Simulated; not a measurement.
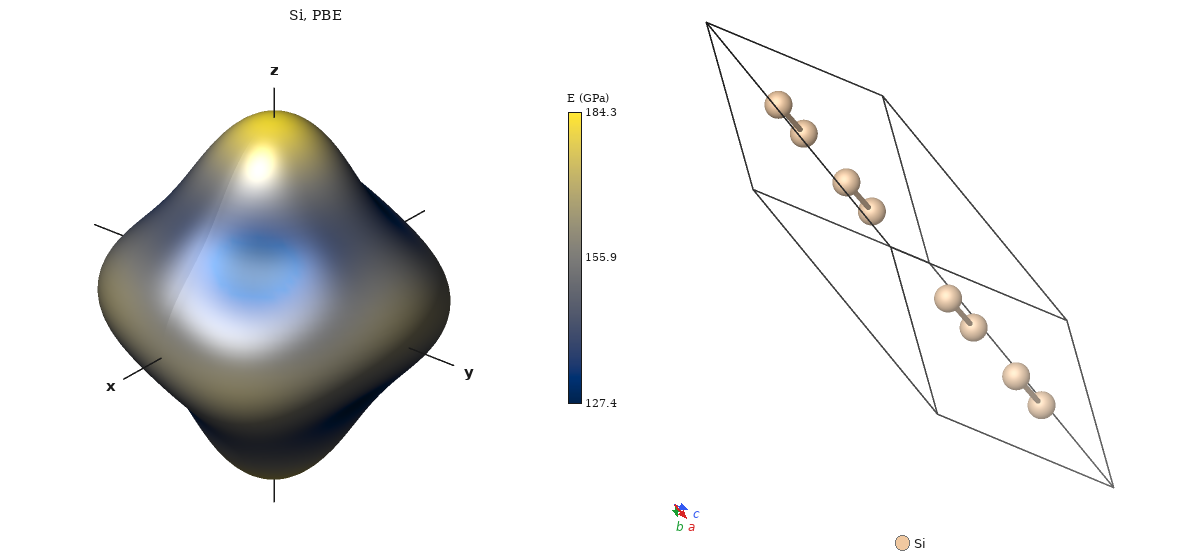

Figure. Young's modulus as a surface whose radius and colour give its value in each direction for Si, space group R-3m (No. 166). The cell is drawn beside the plot.

Over all directions E runs from 127 to 184 GPa, a ratio of 1.45. E is 161 GPa along x, 161 GPa along y and 184 GPa along z, and 130 GPa along the body diagonal x + y + z. The Hill averages are K = 89 GPa and G = 62 GPa, Poisson's ratio 0.22; K/G = 1.44.

Computed with an electronic-structure code: elastic stress-strain coefficients at zero temperature from small strains of the given cell, Voigt order xx yy zz yz xz xy, Cartesian axes of the cell vectors; plane waves with PAW datasets, Γ-centred k mesh. Level: PBE, no spin polarisation.

```
         setting     value
     wave cutoff    420 eV
          k mesh  12×12×12
     occupations     fixed
            ions   relaxed
strain amplitude     0.002
```

Starting cell:
```yaml
crystal:
  lattice:
    - [1.92961, 1.11406, 12.67987]
    - [-1.92961, 1.11406, 12.67987]
    - [0.00000, -2.22812, 12.67987]
  atoms:
    - { symbol: Si, position: [0.82293, 0.82293, 0.82293] }
    - { symbol: Si, position: [0.23928, 0.23928, 0.23928] }
    - { symbol: Si, position: [0.65618, 0.65618, 0.65618] }
    - { symbol: Si, position: [0.40648, 0.40648, 0.40648] }
    - { symbol: Si, position: [0.59352, 0.59352, 0.59352] }
    - { symbol: Si, position: [0.34382, 0.34382, 0.34382] }
    - { symbol: Si, position: [0.76072, 0.76072, 0.76072] }
    - { symbol: Si, position: [0.17707, 0.17707, 0.17707] }
```

Caveats: a crossing between the sampled k points may be missed.

The PBE elastic-constant run behind this (8 atoms in its input) took 3.9 min on 4 threads of AMD EPYC 9R45 (Zen 5), with a peak memory of 2.3 GiB. Launch command: `dft run input.yaml --threads 4 --pin off --max-ram 8192MiB --backend cpu --events-out ev --progress --plain --runs-dir out`. The host was shared, so the time is rough. The program was a development build.
